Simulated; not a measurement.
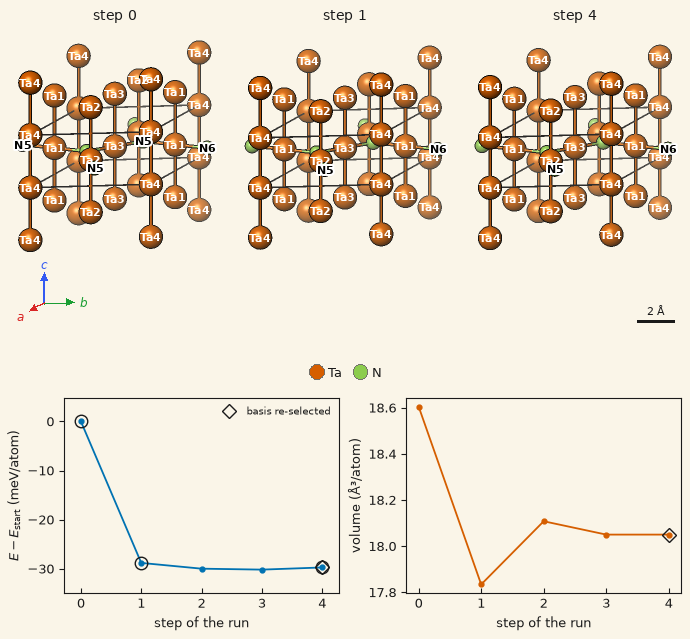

Frames of a relaxation of solid Ta₂N (a generated structure, set up in P6/mmm) (coarse preliminary run), marked on the history of the run. Style: ball-and-stick. Shown: the cell of the calculation, slightly off an axis.

Method: DFT PBE, scalar-relativistic, plane waves, PAW.

Input file:
```yaml
crystal:
  lattice:
    - [6.6152683163, 0.0, 0.0]
    - [-3.3076341581, 5.7289904147, 0.0]
    - [0.0, 0.0, 2.94546061]
  atoms:
    - { symbol: Ta, position: [0.5, 0.0, 0.5] }
    - { symbol: Ta, position: [0.0, 0.5, 0.5] }
    - { symbol: Ta, position: [0.5, 0.5, 0.5] }
    - { symbol: Ta, position: [0.0, 0.0, 0.0] }
    - { symbol: "N", position: [0.3333333333, 0.6666666667, 0.5] }
    - { symbol: "N", position: [0.6666666667, 0.3333333333, 0.5] }
basis:
  ecutwfc: 420
kpoints:
  mp_grid: { grid: [3, 3, 6] }
hamiltonian:
  xc: pbe
scf:
  occupations: { method: gaussian, width: 0.1 }
  lower_state_search: "off"
output:
  forces: true
  stress: true
  eigenvalues: true
relax:
  adjacent_minimum: "off"
  f_tol: 0.04
  max_steps: 70
  cell: { stress_tol: 0.4 }
```

Run as
```bash
dft run input.yaml --threads 1 --pin off --max-ram 2560MiB --backend cpu --events-out ev --progress --plain --runs-dir out
```

**What happens along the run?**

No atom moves by more than 0.005 Å relative to the cell. Cell: a = b 6.615 → 6.654 Å (+0.6 %), c 2.945 → 2.825 Å (−4.1 %). Volume −3.0 %. Among the contacts that change: Ta1–Ta1 2.945 → 2.825 Å, Ta1–Ta2 3.308 → 3.327 Å, Ta1–N5 1.910 → 1.921 Å. The space group stays P6/mmm (No. 191). Over 3 accepted moves (4 points after the start) the energy falls by 29.7 meV per atom. All forces vanish by symmetry, so only the cell relaxes. The pressure goes from −1.85 to −0.05 GPa. The SCF was repeated once at an unchanged geometry on a basis and grid sized afresh for the cell, which shifted the energy by 0.4 meV per atom at most. Cost: 16 s on 1 thread of Intel(R) Xeon(R) Platinum 8259CL CPU @ 2.50GHz (Skylake/Cascade Lake), on a shared host, peak memory 0.44 GiB. Energy changes below include the shifts from bases selected anew. From step 0 to 1: volume −4.1 %, energy −28.8 meV per atom. From step 1 to 4: volume +1.2 %, energy −0.9 meV per atom.

```csv
step,"E − E(0), meV/atom","pressure, GPa","volume, Å³/atom",note
0,0.00,-1.85,18.605,
1,-28.80,1.72,17.834,
2,-29.97,-0.46,18.108,
3,-30.17,-0.01,18.050,
4,-29.73,-0.05,18.050,"same geometry, new basis"
```
